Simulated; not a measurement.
HfN (space group P6_3/mmc, No. 194): coordinates from a relaxation with DFT PBE, scalar-relativistic, plane waves, PAW; the starting structure was generated, so it need not be a known form of this composition.

```
Hf N
1.0
     3.15941    0.00000    0.00000
    -1.57970    2.73613    0.00000
     0.00000    0.00000    5.45107
Hf N
2 2
Direct
  0.66667 0.33333 0.25000
  0.33333 0.66667 0.75000
  0.00000 0.00000 0.00000
  0.00000 0.00000 0.50000
```

Describe the stacking along c, with columns A (0, 0), B (1/3, 2/3), C (2/3, 1/3) of the hexagonal mesh.

N(A) – Hf(C) – N(A) – Hf(B) (four layers in 5.45 Å).

N layers alone: AA, a sequence in which some neighbouring layers lie directly above each other.

Hf: two trigonal-prismatic sites in each hexagonal cell.

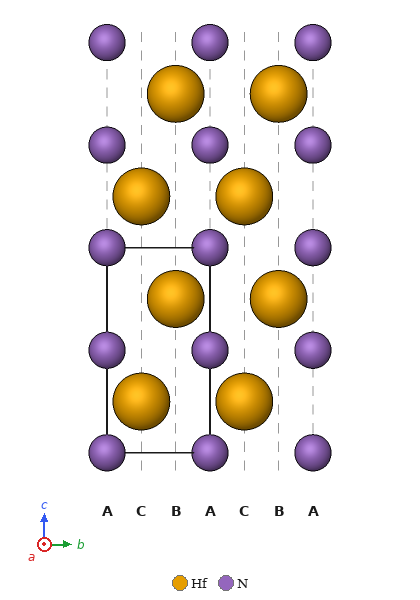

Projection along an edge of the hexagonal mesh, stacking direction c upwards. The dashed lines mark the three columns A (0, 0), B (1/3, 2/3) and C (2/3, 1/3). The sequence starts with the first layer at or above the cell's origin.

The PBE cell relaxation behind this (4 atoms in its input) took 52 s of wall time on one thread of Intel Xeon 6975P-C (Granite Rapids), with a peak memory of 0.58 GiB. Command: `dft run input.yaml --threads 1 --pin off --max-ram 2048MiB --backend cpu --events-out ev --progress --plain --runs-dir out`. The host was shared, and the program was a development build.
